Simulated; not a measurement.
```xyz
3
Lattice="4.4501 0.0000 0.0000 -2.2251 3.8539 0.0000 0.0000 0.0000 4.2209" Properties=species:S:1:pos:R:3 pbc="T T T"
Ge    0.0000    2.5693    2.1105
Ge    2.2251    1.2846    2.1105
Lu    0.0000    0.0000    0.0000
```

Space group P6/mmm; built by placing these elements on a known structure type; computed pressure about −8 GPa in this cell; computed without spin polarisation.

Method: DFT, PAW plane waves, r2SCAN.

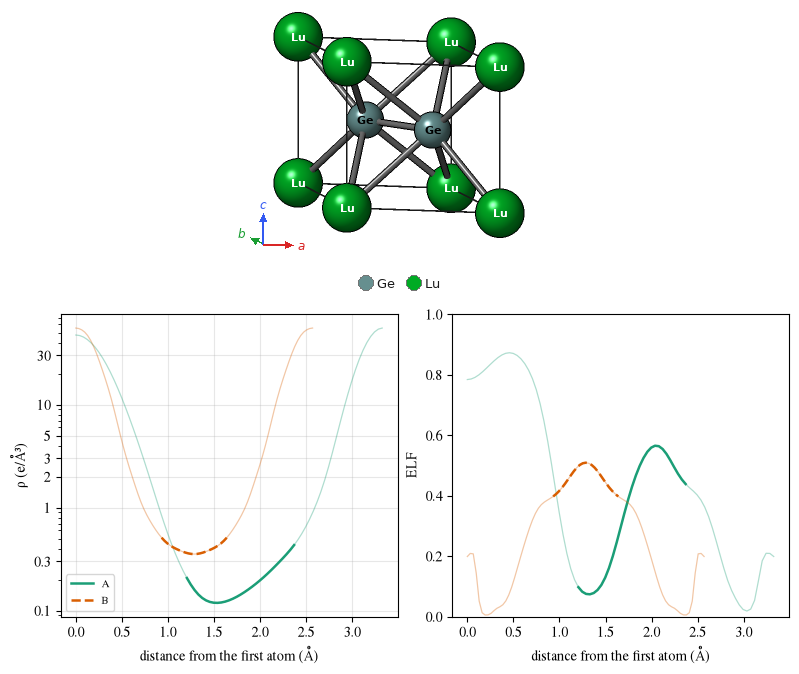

LuGe$_{2}$. Valence electron density and electron localisation function along straight lines between neighbouring atoms. Thin, pale parts lie inside the atomic spheres. The structure is drawn too.

In a PAW calculation such maps are meaningful between the atoms, not at the nuclei.

Q: Which curve belongs to which contact (Ge–Ge and Lu–Ge)? The first atom named is at distance zero.

A: Curve A: Lu–Ge (3.32 Å): ρ is about 0.13 e/Å³ halfway; the ELF peaks at about 0.55 in the valence shell of Ge, 1.3 Å from its nucleus, and drops to about 0.05 between the two atoms; no shared electron pair shows on this line. Curve B: Ge–Ge (2.57 Å): the density is about 0.35 e/Å³ at the midpoint; the ELF reaches about 0.50 near the midpoint.

Cost: the run behind this (3 atoms in its input) took 28 s on 2 threads (processor not recorded). Launch command: `dft run input.yaml --threads 2 --pin off --max-ram 3584MiB --backend cpu --events-out ev --progress --plain --runs-dir out`. The program was a development build.
